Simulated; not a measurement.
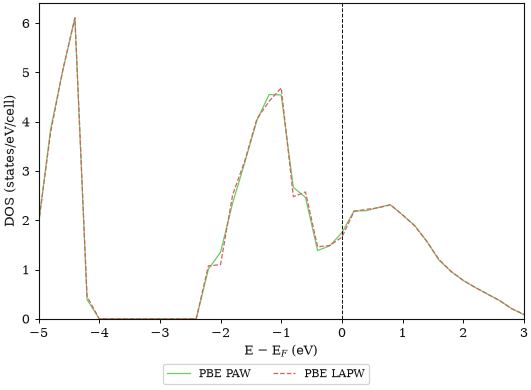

Total densities of states of FeS, space group F-43m (No. 216), 2 atoms in the cell, by two methods on the same cell. Each is counted from its own Fermi level.

Q: What changes from one method to the other?

A: PBE PAW gives a metal with about 1.8 states per eV and cell at the Fermi level and PBE LAPW gives a metal with about 1.8 states per eV and cell at the Fermi level.

Settings. PBE PAW: DFT, PBE, PAW with the program's default frozen-core files, scalar-relativistic, spin-polarised, 14×14×14 k mesh, 420 eV cutoff, Fermi-Dirac smearing of 0.08 eV. PBE LAPW: DFT, PBE, all-electron LAPW, scalar-relativistic, spin-polarised, 14×14×14 k mesh, Fermi-Dirac smearing of 0.08 eV.

Of two timed runs behind this (inputs of 2 atoms), the shorter took 35 s of wall time and the longer 97 s, on one thread of Intel Xeon Platinum 8488C (Sapphire Rapids). The hosts were shared, and the program was a development build.
